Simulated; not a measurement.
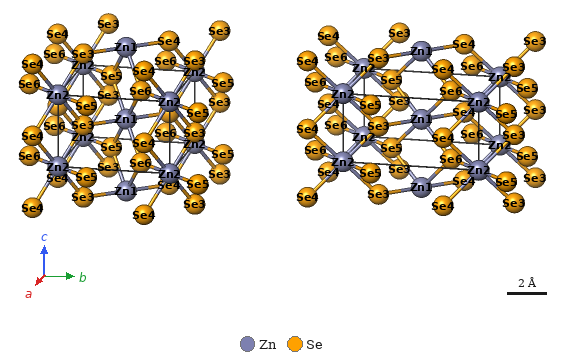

Two geometries of a crystal of ZnSe2 (built on the MgF2-58 type type), drawn at one scale. One is the start of a relaxation, the other its converged end. Style: ball-and-stick. Shown: the cell of the calculation, slightly off an axis.

All numbers below come from an electronic-structure code, DFT, PBEsol, plane waves, PAW. Settings: plane-wave cutoff 420 eV; k-point mesh 4 × 4 × 6; occupations fermi dirac; smearing width 0.03 eV; no spin polarisation; cell and atoms relaxed; force threshold 0.01 eV/Å; at most 120 steps.

### Which of the two is the end point?

The right one is the relaxed one. The largest moves relative to the cell, 0.57 Å, are those of Se3, Se4, Se5 and Se6. Se6 goes roughly along [−1 1 0]. Zn stays in place. The volume changes by −3.1 %, with a 5.756 → 4.827 Å (−16.1 %), b 5.869 → 7.147 Å (+21.8 %), c 3.833 → 3.636 Å (−5.1 %). Among the contacts that change: Se3–Se5 3.555 → 3.025 Å, Se3–Se4 3.246 → 3.684 Å, Zn1–Se5 2.511 → 2.588 Å, Zn1–Se3 2.498 → 2.551 Å. Bond angles that change, for instance: Se3–Zn1–Se6 89.6° → 107.9°, Se3–Zn1–Se5 90.4° → 72.1°, Se5–Zn1–Se6 80.5° → 90.8°. The space group stays Pnnm (No. 58). The energy falls by 152 meV per atom in 15 accepted moves (17 points after the start). The largest force component goes from 0.23 to 0.00057 eV/Å. Pressure: 0.00 GPa at the start and 0.00 GPa at the end. At 2 points the geometry stayed and the basis and grid were re-selected for the new cell (energy shift of 4.5 meV per atom at most each time).

Time and hardware: the PBEsol relaxation behind this (6 atoms in its input) took 2.4 min of wall time on 2 threads of Arm Neoverse V2, with a peak memory of 0.52 GiB. Launch command: `dft run input.yaml --threads 2 --pin off --max-ram 2211MiB --backend cpu --events-out ev --progress --plain --runs-dir out`. The host was shared, and the program was a development build.
